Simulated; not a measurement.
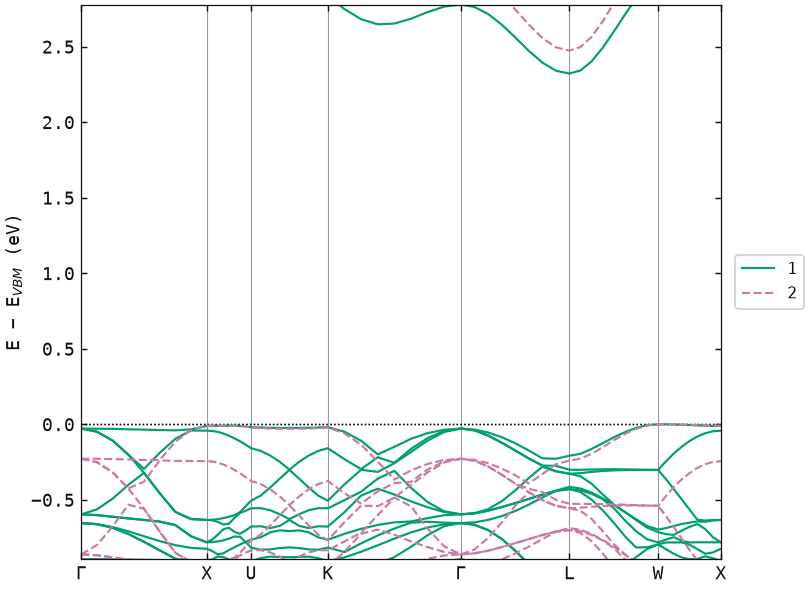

Band structures of K2SeCl6, space group Fm-3m (No. 225), 9 atoms in the cell, in two conditions, on a common k axis. Each is counted from its own valence-band top. Method: DFT with r2SCAN, PAW plane waves, no spin polarisation.

> Which set of bands belongs to which condition: 28.33 Å³ per atom or 30.36 Å³ per atom?

1: 30.36 Å³ per atom; 2: 28.33 Å³ per atom. At 30.36 Å³ per atom the gap along the path is 2.32 eV, indirect; at 28.33 Å³ per atom the gap along the path is 2.47 eV, indirect.

The top valence band spans 0.2 eV in the first set and 0.4 eV in the second.

The structure was built from a prototype or by substitution, so it need not be a known phase. The atoms aren't at rest in this cell (largest force 0.9 eV/Å), so the relaxed material can differ.

Time and hardware: of two timed runs behind this (inputs of 9 atoms), the shorter took 67 s of wall time and the longer 87 s, on one thread (processor not recorded). The program was a development build.
